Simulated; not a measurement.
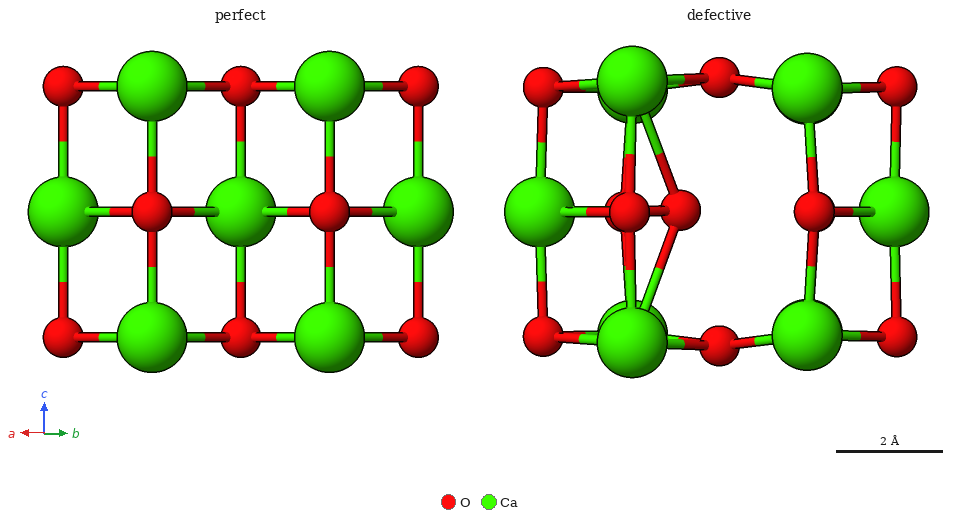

Left: perfect CaO. Right: the same region with one point defect, after relaxing the atoms in a supercell of 64 sites. The picture is a ball-and-stick view of the atoms within 4.6 Å of one point, in a slice 5.0 Å thick across the line of sight, seen along [110].

Level of theory: DFT, PBEsol, PAW, plane waves. (plane-wave cutoff 420 eV; k-point mesh 1 × 1 × 1; mesh shifted by (0.25, 0.25, 0.25); collinear spin) Fermi-Dirac smearing of 0.01 eV. A uniform background neutralises the charged cell. The axes drawn are those of the host's conventional cell.

Which defect is it?

Answer. A calcium atom is replaced by oxygen.

The charge state of the cell is +2.

What does the relaxation do around it?

Answer. In the host the Ca atom has 6 O at 2.38 Å; the O atom ends with 1 O at 1.35 Å. Of the host's atoms, an oxygen atom moves furthest from its site, by 0.18 Å. The O atom itself moves about 1.07 Å from where it was put, the exact value depending on how a shift of the host is counted. The cell's net moment is 2.00 μB.

Limits of the set-up: the cell is charged, on a uniform background, and energies carry no finite-size correction.

Run time: the PBEsol relaxation behind this (64 atoms in its input) took 22 s of wall time on one NVIDIA GB300 GPU, with 8 threads of Arm Neoverse V2. The command was `dft run in.yaml --threads 8 --pin off --max-ram 118750MiB --runs-dir r --events-out ev --progress --plain --backend cuda --devices 0,`. The machine was shared, and the program was a development build.
